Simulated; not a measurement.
# Calculations on ZrS2

**1. Relaxation**

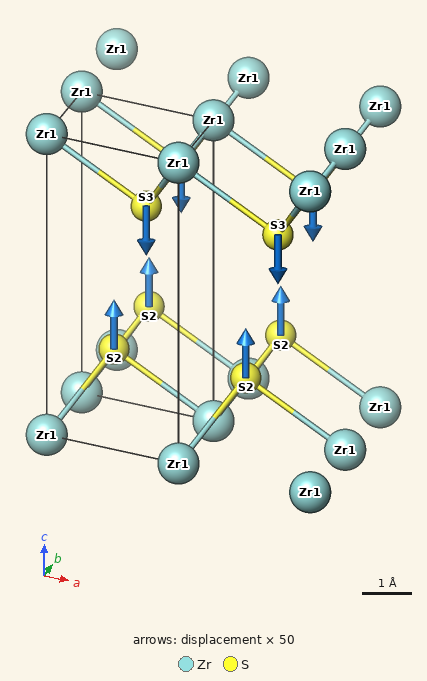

A relaxation of solid ZrS₂ (built on the CdI2 type). The starting structure is drawn; blue arrows show the displacements (the part carried along by the change of the cell is left out), 50 times their true length.

A ball-and-stick model of the cell of the calculation, repeated 2 × 2 × 1 with one cell outlined, seen slightly off an axis.

Case: volume × 0.945.

Level of theory: DFT PBE, scalar-relativistic, plane waves, PAW.

The input:
```yaml
crystal:
  lattice:
    - [3.6627373911, 0.0, 0.0]
    - [-1.8313686955, 3.1720236281, 0.0]
    - [0.0, 0.0, 6.4646315695]
  atoms:
    - { symbol: Zr, position: [0.0, 0.0, 0.0] }
    - { symbol: S, position: [0.3333333333, 0.6666666667, 0.2231312657] }
    - { symbol: S, position: [0.6666666667, 0.3333333333, 0.7768687343] }
basis:
  ecutwfc: 420
  ecutrho_ratio: 4
kpoints:
  mp_grid: { grid: [10, 10, 6] }
hamiltonian:
  xc: pbe
scf:
  occupations: { method: gaussian, width: 0.05 }
output:
  forces: true
  stress: true
  eigenvalues: true
relax:
  f_tol: 0.01
  max_steps: 40
  cell: { stress_tol: 0.1, fix: [volume] }
```

Run as
```bash
dft run input.yaml --threads 2 --pin off --max-ram 2662MiB --backend cpu --events-out ev --progress --plain --runs-dir out
```

Describe the change and its energy.

Answer. Over 2 accepted moves (3 points after the start) the energy falls by 1.5 meV per atom. The largest force component goes from 0.18 to 0.0048 eV/Å. The pressure goes from 1.45 to 0.21 GPa. At 1 point the geometry stayed and the basis and grid were re-selected for the new cell (energy shift of less than 0.05 meV per atom at most each time). The largest moves relative to the cell, 0.021 Å, are those of S2 and S3. S2 goes along +c. Zr stays in place. The drawn cell changes at constant volume: a = b 3.663 → 3.680 Å (+0.5 %), c 6.465 → 6.404 Å (−0.9 %). Some distances before and after: Zr1–S2 2.560 → 2.572 Å. The space group stays P-3m1 (No. 164).

Limits of the set-up: layers or molecules are held without a dispersion correction, so any spacing between them is unreliable.

**2. Relaxation**

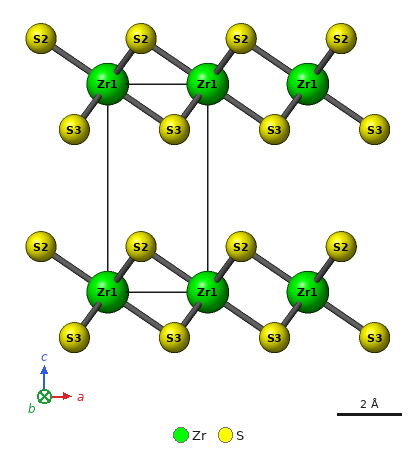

This is the input geometry for a relaxation of solid ZrS$_{2}$ (built on the CdI2 type). Style: ball-and-stick. Shown: the cell of the calculation, repeated 2 × 1 × 1 with one cell outlined, along the b axis.

Case: volume × 0.960.

Level of theory: DFT PBE, scalar-relativistic, plane waves, PAW.

The input:
```yaml
crystal:
  lattice:
    - [3.657855328, 0.0, 0.0]
    - [-1.828927664, 3.1677956374, 0.0]
    - [0.0, 0.0, 6.5847867964]
  atoms:
    - { symbol: Zr, position: [0.0, 0.0, 0.0] }
    - { symbol: S, position: [0.3333333333, 0.6666666667, 0.2186968616] }
    - { symbol: S, position: [0.6666666667, 0.3333333333, 0.7813031384] }
basis:
  ecutwfc: 420
  ecutrho_ratio: 4
kpoints:
  mp_grid: { grid: [10, 10, 6] }
hamiltonian:
  xc: pbe
scf:
  occupations: { method: gaussian, width: 0.05 }
output:
  forces: true
  stress: true
  eigenvalues: true
relax:
  f_tol: 0.01
  max_steps: 40
  cell: { stress_tol: 0.1, fix: [volume] }
```

Launched with:
```bash
dft run input.yaml --threads 2 --pin off --max-ram 2662MiB --backend cpu --events-out ev --progress --plain --runs-dir out
```

Question: Where does the relaxation end?

Answer: Over 2 accepted moves (3 points after the start) the energy falls by 2.6 meV per atom. The largest force component goes from 0.23 to 0.0079 eV/Å. The pressure goes from 1.77 to 0.11 GPa. The SCF was repeated once at an unchanged geometry on a basis and grid sized afresh for the cell, which shifted the energy by less than 0.05 meV per atom at most. The largest moves relative to the cell, 0.029 Å, are those of S2 and S3. S3 goes along −c. Zr stays in place. The drawn cell changes at constant volume: a = b 3.658 → 3.682 Å (+0.7 %), c 6.585 → 6.499 Å (−1.3 %). Near-neighbour distances that change, for instance: Zr1–S2 2.556 → 2.573 Å. The space group stays P-3m1 (No. 164).

History of the run:

```tsv
step	E − E(0), meV/atom	largest force component, eV/Å	pressure, GPa	note
0	0.00	0.2349	1.77	
1	-1.05	0.2212	-0.66	
2	-2.63	0.0079	0.11	
3	-2.63	0.0079	0.11	same geometry, new basis
```

The structure at the end:

```
CELL_PARAMETERS angstrom
3.68201 0.00000 0.00000
-1.84101 3.18872 0.00000
0.00000 0.00000 6.49866
ATOMIC_POSITIONS crystal
Zr 0.00000 0.00000 0.00000
S 0.33333 0.66667 0.22313
S 0.66667 0.33333 0.77687
```

The end point in the same view:

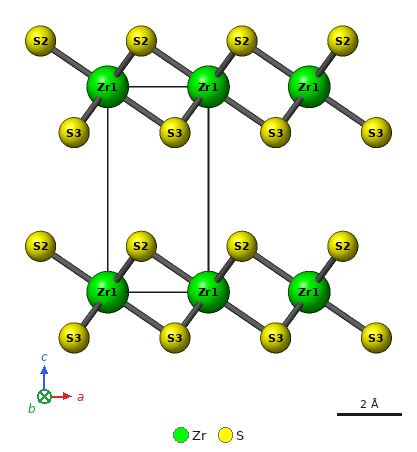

Limits of the set-up: layers or molecules are held without a dispersion correction, so any spacing between them is unreliable.

**3. Distortion**

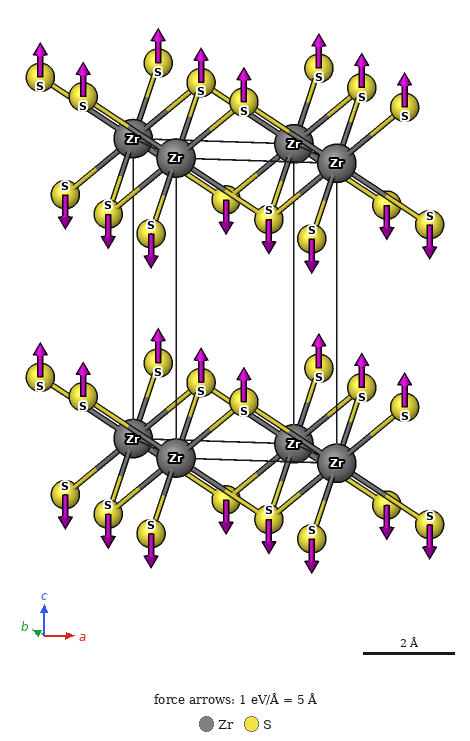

A changed version of a crystal of ZrS2 (built on the CdI2 type), with the computed forces as purple arrows. Besides, the cell is strained by −1.0 % along c and none across it (volume −1.0 %). The picture is a ball-and-stick view of the cell of the calculation, seen slightly off an axis.

Theory: DFT PBE, scalar-relativistic, plane waves, PAW. (plane-wave cutoff 420 eV; k-point mesh 10 × 10 × 6; occupations gaussian; smearing width 0.05 eV; no spin polarisation)

Describe the distortion and the response.

The atoms keep their fractional coordinates. No relaxation follows. Near-neighbour distances before and after: S–Zr 2.574 → 2.566 Å. The space group stays P-3m1 (No. 164). The energy changes by less than 1 meV per atom. The pressure goes from 0.0 to 0.7 GPa. The principal stresses (compression positive) are 0.9 GPa along c and 0.6 GPa across it. The largest forces, 0.16 eV/Å, act on 2 S atoms of the calculation's cell.

Limits of the set-up: layers or molecules are held without a dispersion correction, so any spacing between them is unreliable.

Wall time of the runs with 3 atoms in the input: PBE single point, 1.9 s; PBE fixed-volume relaxation (2 runs), 8.8 to 9 s each; PBE cell relaxation, 31 s. They ran on 2 threads of Arm Neoverse V2. Each time covers all that its run computed. The hosts were shared with other jobs. The program was a development build.
